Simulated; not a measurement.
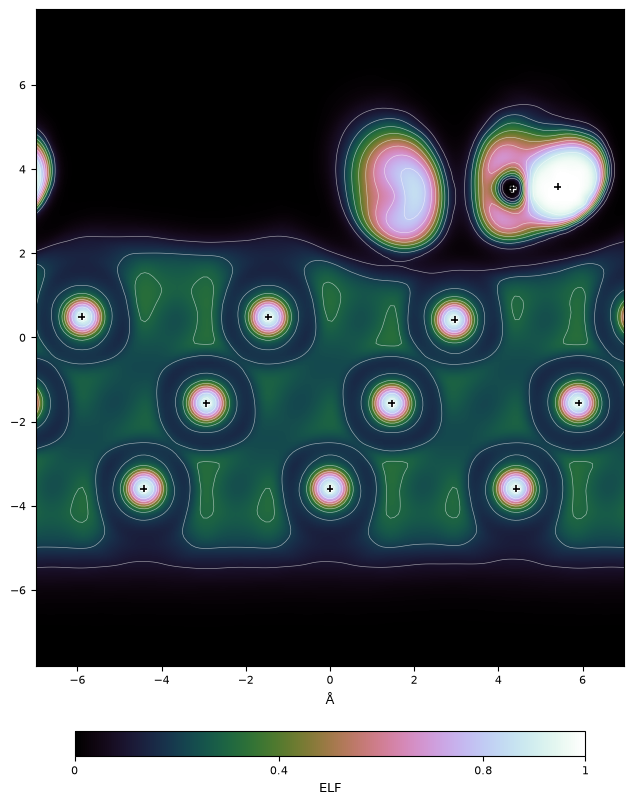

The electron localisation function on a plane through atoms (crosses mark nuclei in the plane).

These are results of DFT PBE+D3(BJ), scalar-relativistic, plane waves, PAW, not measurements.

Candidates:
A. Cu$_{27}$H$_{4}$C$_{4}$S (slab), a = 7.67 Å, b = 7.67 Å, c = 22.17 Å, α = 90.00°, β = 90.00°, γ = 60.00°. Computed without spin polarisation.
B. InSe, a = 4.04 Å, b = 4.01 Å, c = 51.20 Å, α = 90.00°, β = 90.00°, γ = 120.25°. 

Which candidate gave the map?

Answer. Candidate A: Cu$_{27}$H$_{4}$C$_{4}$S on the (11̄0) plane of the calculation cell, a cut from vacuum to vacuum, which holds Cu, C and H. C–H (1.09 Å): the ELF climbs to about 1 towards the hydrogen, as it does in any bond to H; an ordinary covalent bond to hydrogen. Cu–Cu (2.51 Å): the ELF is about 0.20 at the midpoint: no localised pair shows between them.

Timing: of two timed runs behind this (PBE+D3(BJ) relaxation; inputs of 8 to 36 atoms), the shorter took 68 s of wall time and the longer 16 min, on 4 to 8 threads of Arm Neoverse V2 or Intel Xeon 6975P-C (Granite Rapids). The hosts were shared, and the program was a development build.
